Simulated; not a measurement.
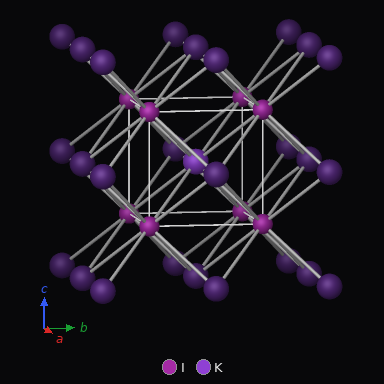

We look at a ball-and-stick model of the crystal slightly off an axis. Atoms at the boundary of the simulation cell (the box) are drawn once for each face, edge or corner they touch. Bonded atoms from the next cells complete the picture, in fainter colours.

Full input:
```yaml
crystal:
  lattice:
    - [4.333259, 0.0, 0.0]
    - [0.0, 4.333259, 0.0]
    - [0.0, 0.0, 4.333259]
  atoms:
    - { symbol: I, position: [0.0, 0.0, 0.0] }
    - { symbol: K, position: [0.5, 0.5, 0.5] }
  symmetry: { tolerance: 0.0003 }
kpoints:
  mp_grid: { grid: [6, 6, 6], shift: [0, 0, 0] }
  band_path:
    path:
      - [0.0, 0.0, 0.0]
      - [0.0, 0.5, 0.0]
      - [0.5, 0.5, 0.0]
      - [0.0, 0.0, 0.0]
      - [0.5, 0.5, 0.5]
      - [0.0, 0.5, 0.0]
      - [0.5, 0.5, 0.5]
      - [0.5, 0.5, 0.0]
    npoints: 1
magnetization:
  spin_polarized: false
scf:
  occupations: { method: fermi_dirac }
hamiltonian:
  pseudopotentials: { kind: paw }
  xc: hf
basis:
  ecutwfc: 420
  fft_grid_basis: typed
output:
  forces: true
  stress: true
  eigenvalues: true
  bader: true
  populations: true
  elf: true
  write_potential: true
  volumetric_format: npy
  dos:
    e_range: [-12, 8]
    de: 0.05
    projected: { site_lists: { I: [I], K: [K] } }
```
Run as:
```sh
dft run input.yaml --threads 2 --pin off --max-ram 5120MiB --backend cpu --events-out ev --progress --plain --runs-dir out
```

Calculation details: unnamed code, DFT, PAW plane waves, Hartree-Fock; a kinetic-energy cutoff of 420 eV, a 6×6×6 sampling of the Brillouin zone, Fermi-Dirac smearing of 0.1 eV, no spin polarisation.

Question: Give the Bader charge of each element.

Answer: K +0.88 e; I -0.88 e. The transfer is large, as in an ionic solid.

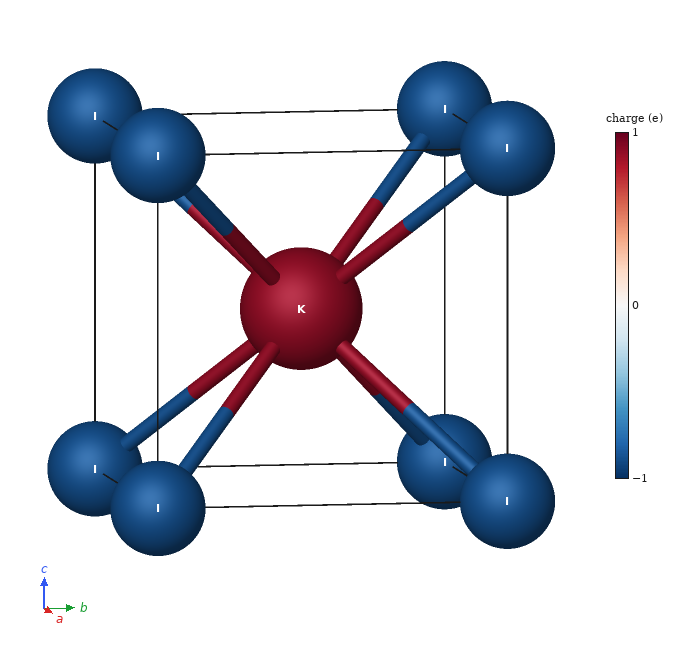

The atoms coloured by those charges.

Note that this is a generated cell, made by putting these elements into a known structure type (the compound may or may not exist in this form), and that it hasn't been relaxed. A calculation with the program used it as input.

Cost: the run behind this (2 atoms in its input) needed 3.4 min on 2 threads of Intel Xeon Platinum 8259CL (Skylake/Cascade Lake), with a peak memory of 2.7 GiB. The host was shared with other jobs. The program was a development build.
